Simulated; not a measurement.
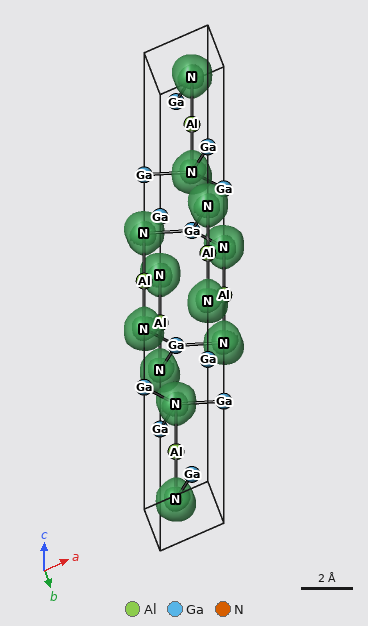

AlGa2N2. Isosurface of the electron localisation function at 0.75 (green), seen at an oblique angle. Only the valence region is drawn (cores and ρ < 0.01 e/Å³ removed). Sticks mark near contacts.

Space group R-3m; a structure generated by program, which may or may not match a known phase; computed without spin polarisation.

Computed with an electronic-structure code, DFT PBE, scalar-relativistic, plane waves, PAW.

**Where are the electrons localised?**

At this value the surface marks out six regions wrapped around N (the valence shell of each), counted in one cell of 15 atoms. Regions shared between cells count once.

Values along some short contacts:
Ga–N (1.92 Å): the ELF peaks at about 0.85 in the valence shell of N, 0.6 Å from its nucleus, and is about 0.45 at the midpoint. Al–N (2.17 Å): the ELF peaks at about 0.85 in the valence shell of N, 0.7 Å from its nucleus, and is about 0.70 at the midpoint.

**Does the calculation give a band gap?**

It is metallic or semimetallic at this level of theory: no gap opens.

The PBE cell relaxation behind this (5 atoms in its input) took 5.8 min of wall time on one thread of Intel Xeon at 2.5 GHz (Skylake/Cascade Lake), with a peak memory of 0.57 GiB. The host was shared, so the time is rough. The program was a development build.
